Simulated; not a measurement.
Single-point calculation, with input and output: Nb (part 2 of 2)

The same run, continued: Nb (slab, 5 atoms in the cell); DFT, PBEsol, all-electron LAPW, scalar-relativistic, no spin polarisation; 11×11×1 k-mesh, Fermi–Dirac smearing of 0.05 eV.

Geometry of the input (Å; fractional positions):
```
3.2726  0.0000  0.0000
0.0000  3.2726  0.0000
0.0000  0.0000  22.5452
Nb 0.0000  0.0000  0.3548
Nb 0.5000  0.5000  0.4274
Nb 0.0000  0.0000  0.5000
Nb 0.5000  0.5000  0.5726
Nb 0.0000  0.0000  0.6452
```

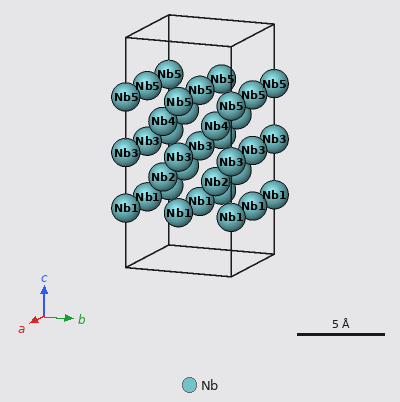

**Figure 1.** The structure (spheres-only view of the 2 × 2 repeat of the cell, with the vacuum cut short, seen slightly off an axis; atoms are numbered from 1 in the order of the input). An atom can appear more than once, as a periodic image.

Output, continued:
```
  k-point 2: bands = ["-337.8379", "-337.8379", "-337.8316", "-337.8316", "-337.8316", "-337.8316", "-337.0113", "-337.0113", "-337.0044", "-337.0044", "-337.0044", "-337.0044", "-336.9587", "-336.9435", "-336.9435", "-187.6908", "-187.6908", "-187.6891", "-187.6891", "-187.6891", "-187.6891", "-187.6878", "-187.6878", "-187.6820", "-187.6820", "-186.8790", "-186.8790", "-186.8737", "-186.8737", "-186.8584", "-186.8584", "-186.8584", "-186.8584", "-186.8526", "-186.8526", "-186.8252", "-186.8073", "-186.8015", "-186.8015", "-186.7935", "-49.6443", "-49.6433", "-49.0244", "-48.8971", "-48.7450", "-25.8829", "-25.8613", "-25.7911", "-25.7725", "-25.6444", "-25.6322", "-25.3398", "-25.3299", "-25.1419", "-24.9699", "-24.9085", "-24.8475", "-24.5685", "-24.5578", "-24.5577", "0.2732", "1.3121", "1.8861", "2.1938", "2.2521", "2.3701", "3.1635", "4.0830", "4.7014", "4.7230", "4.7876", "5.1261", "5.2892", "5.5825", "5.5946", "6.0652", "6.2086", "6.8097", "6.9996", "7.2266", "7.2726", "7.7163", "8.1827", "8.4995", "8.5154", "8.6495", "8.9662"]
  k-point 20: bands = ["-337.8379", "-337.8379", "-337.8316", "-337.8316", "-337.8316", "-337.8316", "-337.0113", "-337.0113", "-337.0044", "-337.0044", "-337.0044", "-337.0044", "-336.9587", "-336.9435", "-336.9435", "-187.6908", "-187.6908", "-187.6891", "-187.6891", "-187.6891", "-187.6891", "-187.6878", "-187.6878", "-187.6820", "-187.6820", "-186.8790", "-186.8790", "-186.8737", "-186.8737", "-186.8584", "-186.8584", "-186.8584", "-186.8584", "-186.8526", "-186.8526", "-186.8252", "-186.8073", "-186.8015", "-186.8015", "-186.7935", "-49.5961", "-49.5960", "-48.8838", "-48.8723", "-48.8257", "-26.0294", "-26.0231", "-25.9708", "-25.9677", "-25.7302", "-25.7176", "-25.5123", "-25.4918", "-25.0999", "-25.0900", "-25.0061", "-24.9709", "-24.9065", "-24.5794", "-24.5706", "1.8246", "1.8687", "2.9285", "3.0677", "3.3631", "3.3655", "3.4640", "3.4968", "3.9164", "4.1590", "4.1831", "5.3881", "5.4576", "7.2718", "7.2981", "7.4454", "7.5843", "7.6433", "7.9947", "8.5810", "8.8776", "8.9153", "8.9543", "9.0230", "9.2638", "9.3379", "9.7167"]
--- Löwdin populations: 5 sites ---
  site symbol       q [e]
     0     Nb     40.9709
     1     Nb     40.9388
     2     Nb     40.9458
     3     Nb     40.9388
     4     Nb     40.9709
  spilling = 0.001145 (of n_electrons = 205.000000)
```

File dos.tsv:
```
# E-E_F[eV]	g_bin_mean(E)[states/eV]	N(E)
# format = dft-dos/2
# fermi_ev = 5.241526
# fermi_mp_grid = 11 11 1
# fermi_mp_shift = 0 0 0
# tetrahedron_fermi_ev = 5.216390
# g_bin_mean(E): the states in a bin one row spacing wide, centred on E, divided by that spacing. States that the method places at a single energy (under output.dos.method: tetrahedron, those of a tetrahedron whose four corners have one energy) are counted whole in the row whose bin holds that energy (on the edge of two bins, in the lower row). The sum of g_bin_mean over a run of rows, times the row spacing, is the number of states from half a spacing under the first of them to half a spacing over the last (a plain sum, not the trapezoid rule).
-14.000000	0.000000e0	1.200000e2
-13.800000	0.000000e0	1.200000e2
-13.600000	0.000000e0	1.200000e2
-13.400000	0.000000e0	1.200000e2
-13.200000	0.000000e0	1.200000e2
-13.000000	0.000000e0	1.200000e2
-12.800000	0.000000e0	1.200000e2
-12.600000	0.000000e0	1.200000e2
-12.400000	0.000000e0	1.200000e2
-12.200000	0.000000e0	1.200000e2
-12.000000	0.000000e0	1.200000e2
-11.800000	0.000000e0	1.200000e2
-11.600000	0.000000e0	1.200000e2
-11.400000	0.000000e0	1.200000e2
-11.200000	0.000000e0	1.200000e2
-11.000000	0.000000e0	1.200000e2
-10.800000	0.000000e0	1.200000e2
-10.600000	0.000000e0	1.200000e2
-10.400000	0.000000e0	1.200000e2
-10.200000	0.000000e0	1.200000e2
-10.000000	0.000000e0	1.200000e2
-9.800000	0.000000e0	1.200000e2
-9.600000	0.000000e0	1.200000e2
-9.400000	0.000000e0	1.200000e2
-9.200000	0.000000e0	1.200000e2
-9.000000	0.000000e0	1.200000e2
-8.800000	0.000000e0	1.200000e2
-8.600000	0.000000e0	1.200000e2
-8.400000	0.000000e0	1.200000e2
-8.200000	0.000000e0	1.200000e2
-8.000000	0.000000e0	1.200000e2
-7.800000	0.000000e0	1.200000e2
-7.600000	0.000000e0	1.200000e2
-7.400000	0.000000e0	1.200000e2
-7.200000	0.000000e0	1.200000e2
-7.000000	0.000000e0	1.200000e2
-6.800000	0.000000e0	1.200000e2
-6.600000	0.000000e0	1.200000e2
-6.400000	0.000000e0	1.200000e2
-6.200000	0.000000e0	1.200000e2
-6.000000	0.000000e0	1.200000e2
-5.800000	0.000000e0	1.200000e2
-5.600000	5.853153e-2	1.200000e2
-5.400000	3.455512e-1	1.200463e2
-5.200000	3.132486e-1	1.201107e2
-5.000000	3.710832e-1	1.201796e2
-4.800000	3.635299e-1	1.202537e2
-4.600000	3.875539e-1	1.203284e2
-4.400000	4.641944e-1	1.204087e2
-4.200000	9.271732e-1	1.205515e2
-4.000000	1.013253e0	1.207436e2
-3.800000	1.221647e0	1.209644e2
-3.600000	3.693998e0	1.213692e2
-3.400000	4.188318e0	1.222436e2
-3.200000	5.521320e0	1.232039e2
-3.000000	6.538493e0	1.243577e2
-2.800000	6.672545e0	1.257730e2
-2.600000	5.929857e0	1.270243e2
-2.400000	5.695748e0	1.280934e2
-2.200000	9.050144e0	1.297808e2
-2.000000	5.185086e0	1.311050e2
-1.800000	5.676595e0	1.320836e2
-1.600000	7.339501e0	1.333859e2
-1.400000	8.910806e0	1.352475e2
-1.200000	7.054000e0	1.366124e2
-1.000000	7.889962e0	1.381566e2
-0.800000	5.961886e0	1.395751e2
-0.600000	6.940310e0	1.407540e2
-0.400000	7.438404e0	1.422834e2
-0.200000	6.946895e0	1.438238e2
0.000000	6.354345e0	1.451587e2
0.200000	8.257154e0	1.464021e2
0.400000	7.232461e0	1.481813e2
0.600000	7.266468e0	1.495212e2
0.800000	6.216416e0	1.508412e2
1.000000	4.709242e0	1.520436e2
1.200000	3.232479e0	1.527395e2
1.400000	3.870419e0	1.533852e2
1.600000	5.784155e0	1.544756e2
1.800000	7.939682e0	1.558960e2
2.000000	6.821386e0	1.572481e2
2.200000	5.855774e0	1.585753e2
2.400000	5.265797e0	1.596587e2
2.600000	7.207263e0	1.609068e2
2.800000	6.180031e0	1.622890e2
3.000000	5.034324e0	1.634207e2
3.200000	5.661670e0	1.643249e2
3.400000	6.937669e0	1.656986e2
3.600000	9.910553e0	1.671794e2
3.800000	1.089011e1	1.696186e2
4.000000	5.657799e0	1.711389e2
4.200000	4.618860e0	1.721640e2
4.400000	3.384290e0	1.729934e2
4.600000	1.209835e0	1.734028e2
4.800000	7.237163e-1	1.735925e2
5.000000	7.300526e-1	1.737369e2
5.200000	8.545826e-1	1.739423e2
5.400000	9.383416e-2	1.739989e2
5.600000	0.000000e0	1.740000e2
5.800000	0.000000e0	1.740000e2
6.000000	0.000000e0	1.740000e2
6.200000	0.000000e0	1.740000e2
6.400000	0.000000e0	1.740000e2
6.600000	0.000000e0	1.740000e2
6.800000	0.000000e0	1.740000e2
7.000000	0.000000e0	1.740000e2
7.200000	0.000000e0	1.740000e2
7.400000	0.000000e0	1.740000e2
7.600000	0.000000e0	1.740000e2
7.800000	0.000000e0	1.740000e2
8.000000	0.000000e0	1.740000e2
```

File populations.tsv:
```
# site	symbol	l	j	q
# orbitals = lowdin
# n_electrons = 205.000000
# spilling = 0.001145
# projection_atom_Nb: 1s2 2s2 2p6 3s2 3p6 3d10 4s2 4p6 4d4 5s1
0	Nb	0_1S	-	1.999997
0	Nb	0_2S	-	1.999875
0	Nb	0_3S	-	1.997765
0	Nb	0_4S	-	1.959993
0	Nb	0_5S	-	0.840653
0	Nb	1_2P	-	5.999999
0	Nb	1_3P	-	5.999880
0	Nb	1_4P	-	5.977342
0	Nb	2_3D	-	9.999980
0	Nb	2_4D	-	4.195464
1	Nb	0_1S	-	1.999995
1	Nb	0_2S	-	1.999785
1	Nb	0_3S	-	1.996172
1	Nb	0_4S	-	1.933074
1	Nb	0_5S	-	0.714203
1	Nb	1_2P	-	5.999999
1	Nb	1_3P	-	5.999876
1	Nb	1_4P	-	5.977487
1	Nb	2_3D	-	9.999968
1	Nb	2_4D	-	4.318269
2	Nb	0_1S	-	1.999995
2	Nb	0_2S	-	1.999779
2	Nb	0_3S	-	1.996062
2	Nb	0_4S	-	1.931294
2	Nb	0_5S	-	0.695281
2	Nb	1_2P	-	5.999999
2	Nb	1_3P	-	5.999867
2	Nb	1_4P	-	5.975764
2	Nb	2_3D	-	9.999967
2	Nb	2_4D	-	4.347800
3	Nb	0_1S	-	1.999995
3	Nb	0_2S	-	1.999785
3	Nb	0_3S	-	1.996172
3	Nb	0_4S	-	1.933074
3	Nb	0_5S	-	0.714203
3	Nb	1_2P	-	5.999999
3	Nb	1_3P	-	5.999876
3	Nb	1_4P	-	5.977487
3	Nb	2_3D	-	9.999968
3	Nb	2_4D	-	4.318269
4	Nb	0_1S	-	1.999997
4	Nb	0_2S	-	1.999875
4	Nb	0_3S	-	1.997765
4	Nb	0_4S	-	1.959993
4	Nb	0_5S	-	0.840653
4	Nb	1_2P	-	5.999999
4	Nb	1_3P	-	5.999880
4	Nb	1_4P	-	5.977342
4	Nb	2_3D	-	9.999980
4	Nb	2_4D	-	4.195464
```

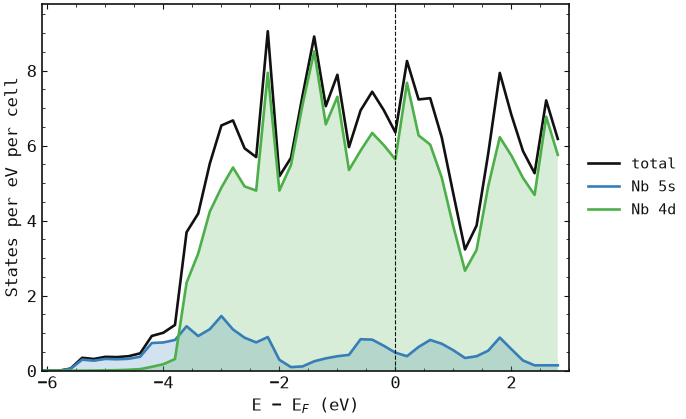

**Figure 2.** Density of states (projected on atomic shells), with energies from the Fermi level. There are states at the Fermi level: a metal at this level of theory.

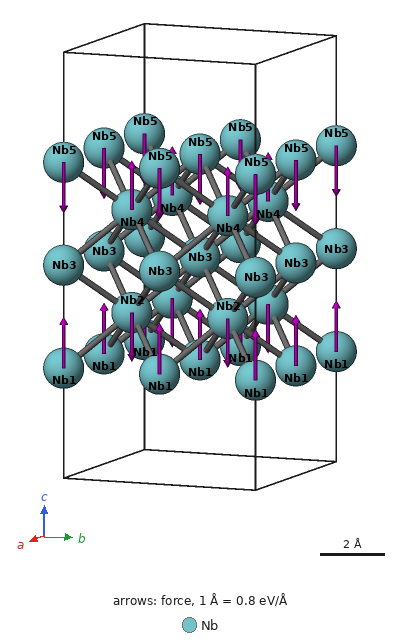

**Figure 3.** Forces on the atoms as pink arrows (ball-and-stick view of the 2 × 2 repeat of the cell, with the vacuum cut short, seen slightly off an axis; atoms are numbered from 1 in the order of the input). The largest act on Nb1, Nb5 (1.31 eV/Å); Nb2, Nb4 (1.26 eV/Å). The geometry is not a stationary point of this energy.

Key numbers:

```json
{"quantity": "outcome", "value": "converged"}
{"quantity": "electrons in bands", "value": "145"}
{"quantity": "free energy", "value": "−519440.7359 eV"}
{"quantity": "Fermi energy", "value": "5.242 eV"}
{"quantity": "electronic character", "value": "metal"}
{"quantity": "largest force (length of the vector)", "value": "1.305 eV/Å"}
{"quantity": "hardware", "value": "2 threads of Arm Neoverse V1, 24 GiB of memory available, shared host"}
{"quantity": "wall time", "value": "2.3 min (CPU time 4.6 min)"}
{"quantity": "peak memory", "value": "0.71 GiB"}
```
